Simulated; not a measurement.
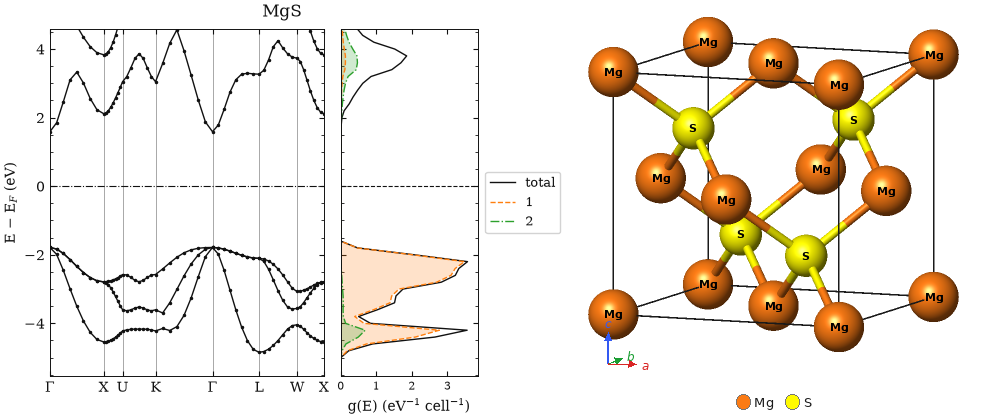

Band structure and density of states, beside the structure. Energies are counted from the Fermi level. The path runs straight from each named point to the next. The partial curves are projected on Löwdin-orthogonalised atomic shells; they sum to less than the total at higher energies, where shells without a projector contribute.

System: MgS, space group F-43m (No. 216), 2 atoms in the cell.

Computed with an electronic-structure code: DFT, PBE, PAW with the program's default frozen-core files, scalar-relativistic, no spin polarisation, 13×13×13 k mesh, Fermi-Dirac smearing of 0.05 eV.

### The numbered curves are projections. Which is which? The candidates: Mg 3s, S 3p.

1 is S 3p; 2 is Mg 3s.

### Read off the fundamental gap and say whether it is direct.

A wide-gap semiconductor or insulator. The gap along this path is 3.38 eV and direct: both edges lie at Γ.

Time and hardware: the run behind this (2 atoms in its input) took 19 s on one thread (processor not recorded). The command was `dft run input.yaml --threads 1 --pin off --max-ram 2048MiB --backend cpu --events-out ev --progress --plain --runs-dir out`. The program was a development build.
